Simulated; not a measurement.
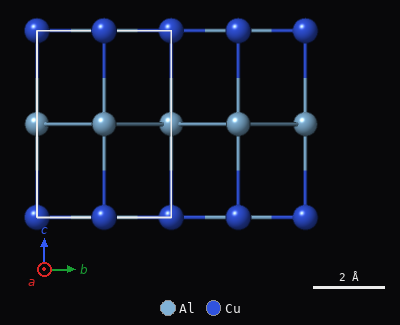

Starting structure of crystalline Al₃Cu₂ (a generated structure, set up in P4/mmm) (coarse preliminary run). A ball-and-stick model of the cell of the calculation, repeated 1 × 2 × 1 with one cell outlined, seen along the a axis.

Method: DFT PBE, scalar-relativistic, plane waves, PAW.

Input
```yaml
crystal:
  lattice:
    - [3.8208945, 0.0, 0.0]
    - [0.0, 3.8208945, 0.0]
    - [0.0, 0.0, 5.31654868]
  atoms:
    - { symbol: Al, position: [0.5, 0.5, 0.0] }
    - { symbol: Al, position: [0.0, 0.5, 0.5] }
    - { symbol: Al, position: [0.5, 0.0, 0.5] }
    - { symbol: Cu, position: [0.0, 0.5, 0.0] }
    - { symbol: Cu, position: [0.5, 0.0, 0.0] }
basis:
  ecutwfc: 420
kpoints:
  mp_grid: { grid: [4, 4, 4] }
hamiltonian:
  xc: pbe
scf:
  occupations: { method: gaussian, width: 0.1 }
  lower_state_search: "off"
output:
  forces: true
  stress: true
  eigenvalues: true
relax:
  adjacent_minimum: "off"
  f_tol: 0.04
  max_steps: 70
  cell: { stress_tol: 0.4 }
```

Run as
```bash
dft run input.yaml --threads 1 --pin off --max-ram 2560MiB --backend cpu --events-out ev --progress --plain --runs-dir out
```

Predict the outcome.

After 8 accepted moves (10 points after the start) the energy has fallen by 886 meV per atom. All forces vanish by symmetry, so only the cell relaxes. Pressure: 33.84 GPa at the start and −0.02 GPa at the end. At 2 points the geometry stayed and the basis and grid were re-selected for the new cell (energy shift of 32.2 meV per atom at most each time). No atom moves by more than 0.005 Å relative to the cell. Cell: a = b 3.821 → 4.640 Å (+21.4 %), c 5.317 → 4.741 Å (−10.8 %). Volume +31.5 %. Near-neighbour distances that change, for instance: Al2–Al3 2.702 → 3.281 Å, Al1–Cu4 1.910 → 2.320 Å, Al2–Cu4 2.658 → 2.370 Å. The space group stays P4/mmm (No. 123). Cost: 27 s on 1 thread of Intel(R) Xeon(R) Platinum 8488C (Sapphire Rapids) (shared host), peak memory 0.44 GiB.

The structure at the end:

```
Al Cu
1.0
     4.64039    0.00000    0.00000
     0.00000    4.64039    0.00000
     0.00000    0.00000    4.74079
Al Cu
3 2
Cartesian
  2.3202 2.3202 4.7408
  4.6404 2.3202 2.3704
  2.3202 4.6404 2.3704
  4.6404 2.3202 4.7408
  2.3202 4.6404 4.7408
```

After the run, drawn alike:

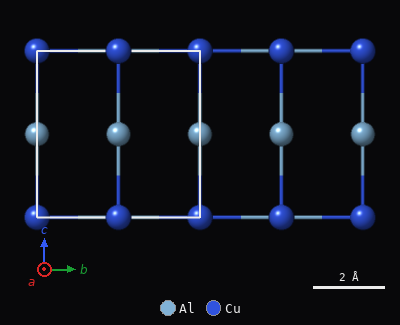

Limits of the set-up: the k-point mesh is coarse for a cell with partly filled bands.
